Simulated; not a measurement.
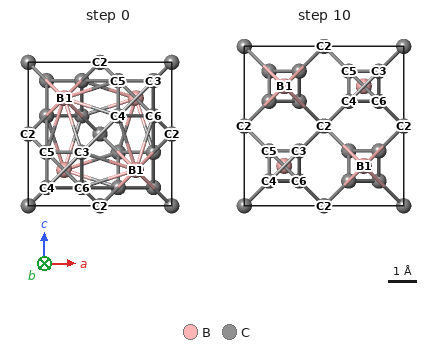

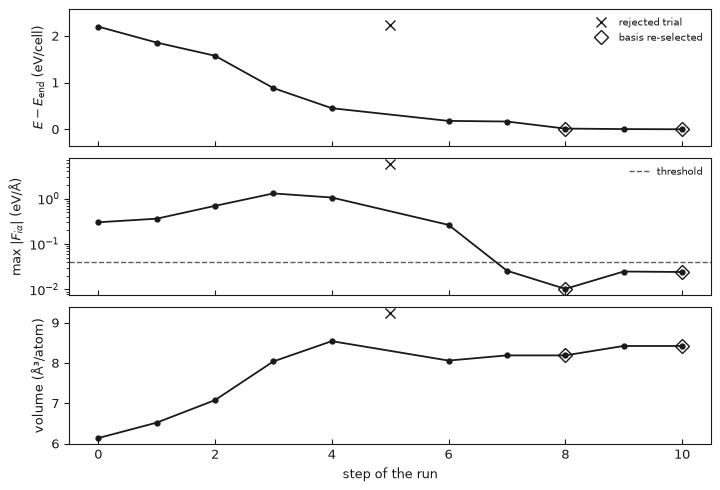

First and last geometry of a relaxation of a crystal of BC5 (a generated structure, set up in F-43m) (coarse preliminary run), with the history of the run. A ball-and-stick model of the conventional cell (4 times the calculation's cell), seen along the b axis. Lengths and directions refer to the drawn axes.

Theory: DFT PBE, scalar-relativistic, plane waves, PAW. Settings: plane-wave cutoff 420 eV; k-point mesh 6 × 6 × 6; occupations gaussian; smearing width 0.1 eV; no spin polarisation; cell and atoms relaxed; force threshold 0.04 eV/Å; at most 70 steps.

> Read the history and describe the run.

It converged. The energy falls by 2.199 eV per cell of the calculation in 7 accepted moves (10 points after the start). Largest force component: 0.3 eV/Å at the start, 0.024 eV/Å at the end. The pressure goes from 30.94 to 0.32 GPa. The line search rejected the trial step at point 5 of the run, counted from 0. At 2 points the geometry stayed and the basis and grid were re-selected for the new cell (energy shift of 0.152 eV per cell of the calculation at most each time). The largest moves relative to the cell, 0.29 Å, are those of C3, C4, C5 and C6. C6 goes along [−1 −1 1]. B stays in place. The drawn cell changes as follows: a = b = c 5.281 → 5.869 Å (+11.1 %); the volume changes by +37.3 %. Some distances before and after: C3–C4 1.901 → 2.582 Å, B1–C3 2.193 → 2.506 Å, C3–C4 (another image) 1.833 → 1.568 Å, B1–C2 2.287 → 2.541 Å. The space group stays F-43m (No. 216). The run took 15 s on 1 thread of Arm Neoverse V2 (shared host), peak memory 0.3 GiB.
